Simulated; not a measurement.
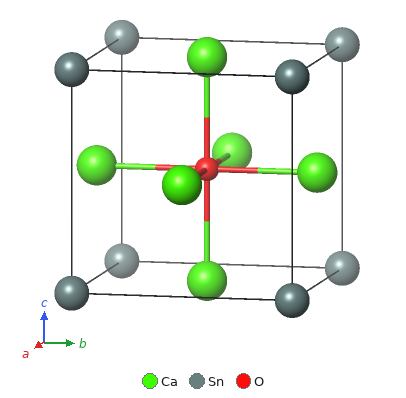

The figure gives a ball-and-stick picture of the atoms, viewed slightly off an axis. The box is the conventional unit cell; atoms on or close to its faces, edges and corners are drawn wherever they repeat.

**What is the chemical formula?**

Ca3SnO. The cell holds 3 Ca, 1 Sn, 1 O, counting shared atoms by their share.

**What are the crystal system and the lattice centring?**

Primitive cubic.

**Give the space group.**

Pm-3m (No. 221), with Ca on 3c, Sn on 1a and O on 1b.

**Which known structure type is this?**

Cubic antiperovskite.

**In how many dimensions do the bonds extend?**

The bonds build a three-dimensional framework; Sn atoms stand without bonds in the drawing.

Provenance: a structure type known for this compound. The cell was then strained or its atoms displaced on purpose. A calculation with the program used it as input.

Run time: the PBE single point with spin-orbit coupling behind this (5 atoms in its input) took 9.6 s on 4 threads of Arm Neoverse V2, with a peak memory of 0.83 GiB. The host was shared, and the program was a development build.
